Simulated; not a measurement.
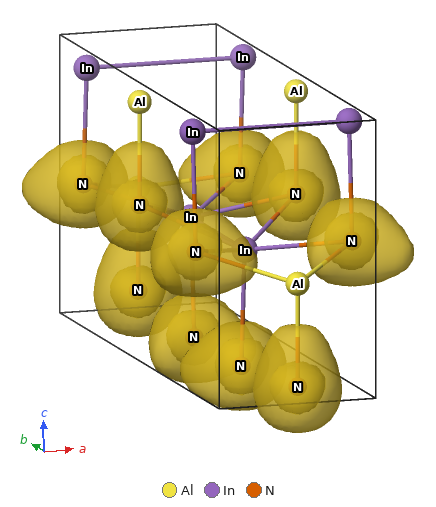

The picture shows: AlIn₂N₃. Isosurface of the ELF at 0.75 (yellow), seen slightly off an axis. Core shells and regions of very low density are left out. Sticks mark near contacts.

Space group Imm2 (the run itself found P1); a cell that goes back to a database of computed crystals (as listed there, or changed since), not necessarily the ambient phase; started from the NaPr2Se3-71 prototype, which need not be the ambient phase; changed on purpose from its base cell (shaken).

All numbers below come from DFT, PBEsol, plane waves, PAW.

Core electrons are frozen (PAW), and the valence fields are smoothed inside the atomic spheres.

```
Al In N
1.0
     3.00866    0.00409    0.00002
     0.00016    0.00149   -9.11821
    -0.00702    5.17986    0.00085
Al In N
2 4 6
Direct
  0.00000 0.50000 0.93082
  0.50000 0.00000 0.43082
  0.00001 0.83199 0.93846
  0.50001 0.33199 0.43846
  0.50001 0.66801 0.43846
  0.00001 0.16801 0.93846
  0.00001 0.50000 0.56116
  0.50001 0.00000 0.06116
  0.00001 0.85247 0.51417
  0.50001 0.35247 0.01417
  0.50001 0.64753 0.01417
  0.00001 0.14753 0.51417
```

Q: Describe the localisation domains.

A: The surface consists of six regions on N in which the atom's valence shell and bonds are merged, counted in one cell of 12 atoms. Regions shared between cells count once. Profiles from the grid: Al–N (1.91 Å): the ELF peaks at about 0.90 between the atoms. In–N (2.21 Å): the ELF peaks at about 0.80 in the valence shell of N, 0.7 Å from its nucleus, and is about 0.25 at the midpoint (no localised pair shows between them).

Cost: the PBEsol relaxation behind this (6 atoms in its input) needed 3 min on 2 threads of Intel Xeon Platinum 8488C (Sapphire Rapids), with a peak memory of 0.56 GiB. Command: `dft run input.yaml --threads 2 --pin off --max-ram 2211MiB --backend cpu --events-out ev --progress --plain --runs-dir out`. The host was shared, and the program was a development build.
